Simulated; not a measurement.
System: zincblende NaH, space group F-43m (No. 216), 2 atoms in the primitive cell, relaxed with r2SCAN; cubic a = 5.194 Å. Starting point: PBE, built-in PAW set, no spin polarisation, no spin-orbit coupling, 6×6×6 k mesh, 420 eV cutoff, fixed occupations. Many-body step: G0W0 with empty bands 56, screening cutoff 80 eV and frequency treatment contour deformation.

In PBE the smallest gap over these k points is 3.63 eV, with direct gaps of 4.32 eV at L, 5.12 eV at X and 5.59 eV at (0.17, −0.50, −0.33).

Question: What does G0W0 give?

Answer: Over the k points that were corrected, the smallest gap goes from 3.63 eV in PBE ((0.17, −0.50, −0.33) to L) to 5.70 eV in G0W0 ((0.17, −0.50, −0.33) to L), a change of +2.07 eV (+57 %). Counted from the valence top, the lowest empty level moves by +2.07 eV at L, +2.18 eV at X and +2.15 eV at (0.17, −0.50, −0.33); over the 10 points that were corrected the shifts run from +2.07 to +2.24 eV: a spread of 0.17 eV on a mean of 2.14 eV, so one scissor shift describes this level well. Only two empty levels a point were corrected, so a higher one could drop under them. The quasiparticle weight (renormalisation factor) lies between 0.67 and 0.81 for the top filled and first empty levels.

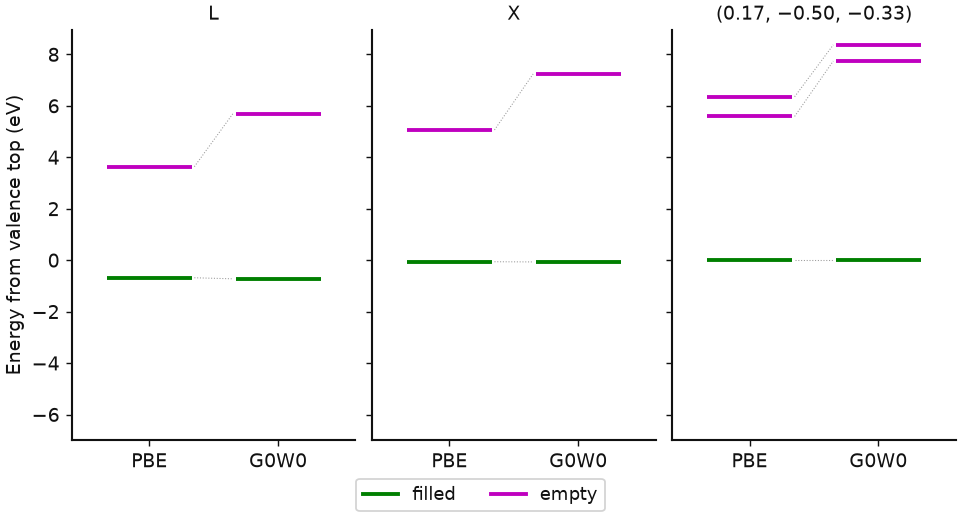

Levels at L, X and (0.17, −0.50, −0.33) in PBE and in G0W0, each set counted from its own valence top. Degenerate partners of corrected states are drawn at the same energy at named points, and can be missing at the others.

```csv
k point,PBE direct gap (eV),G0W0 direct gap (eV)
L,4.32,6.42
X,5.12,7.31
"(0.17, −0.50, −0.33)",5.59,7.74
```

The k mesh is thin for GW. The usual form of NaH is rocksalt. Bands, cutoffs and mesh are finite, so these values aren't at the basis limit.

Run time: the run behind this (2 atoms in its input) took 58 s (wall time) on 2 threads (processor not recorded). Command: `dft run input.yaml --threads 2 --pin off --max-ram 3686MiB --backend cpu --events-out ev --progress --plain --runs-dir out`. The program was a development build.
